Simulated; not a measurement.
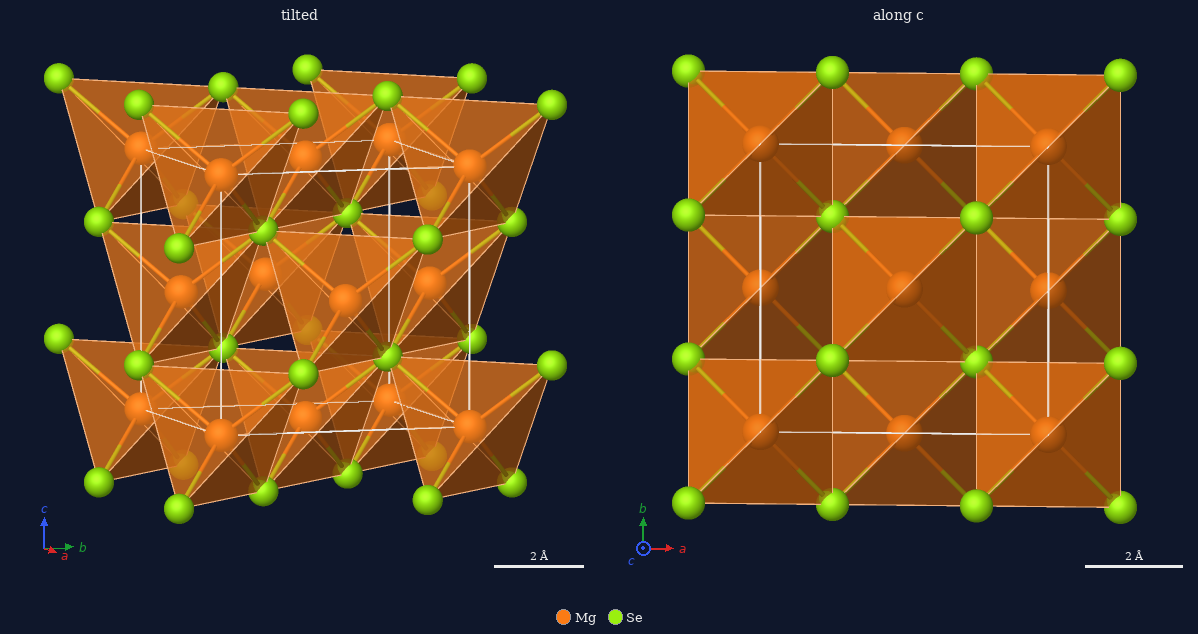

View slightly off an axis and along the c axis, drawn as a polyhedral model. The wireframe shows the drawn cell (a repeat of the simulation cell). Some atoms of the next cells are drawn as well.

MgSe, a = 5.947 Å, b = 5.947 Å, c = 5.947 Å, α = 90.00°, β = 90.00°, γ = 90.57°. Strictly the space group is Imm2 (No. 44, within 0.01 Å). It is a distorted form of a face-centred cubic structure, space group F-43m (No. 216) within 0.25 Å: zinc blende (sphalerite type). The model was built from a structure type filled with these elements by a generator (whether the compound takes this form wasn't checked). The cell was then strained or its atoms displaced on purpose. The program was used for an electronic-structure calculation on it.

This one geometry was computed with an electronic-structure code (DFT, plane waves, PAW) at three levels of theory: r2SCAN, PBE and HSE06. It was relaxed with r2SCAN and then strained.

### How does the band gap change with the level of theory?

PBE: a gap of 2.62 eV, direct; r2SCAN: a gap of 3.30 eV, direct; HSE06: a gap of 3.59 eV, direct.

### Collect the results in a table.

| level | cutoff (eV) | k-mesh of the run's cell | gap (eV) | pressure (GPa) |
| --- | --- | --- | --- | --- |
| r2SCAN | 500 | 8×8×8 | 3.30 | 0.0 |
| PBE | 420 | 8×8×8 | 2.62 | 1.1 |
| HSE06 | 420 | 6×6×6 | 3.59 | 0.2 |

Gaps are taken on the k-mesh, the band path or extra points of each run.

Wall times with 2 atoms in the input: PBE single point, 2.8 s; r2SCAN single point, 6.7 s; HSE06 single point, 55 s. They ran on 4 threads of Arm Neoverse V1. Launch command: `dft run input.yaml --threads 4 --pin off --max-ram 4608MiB --backend cpu --events-out ev --progress --plain --runs-dir out`. This isn't a like-for-like benchmark. The hosts were shared, and the program was a development build.
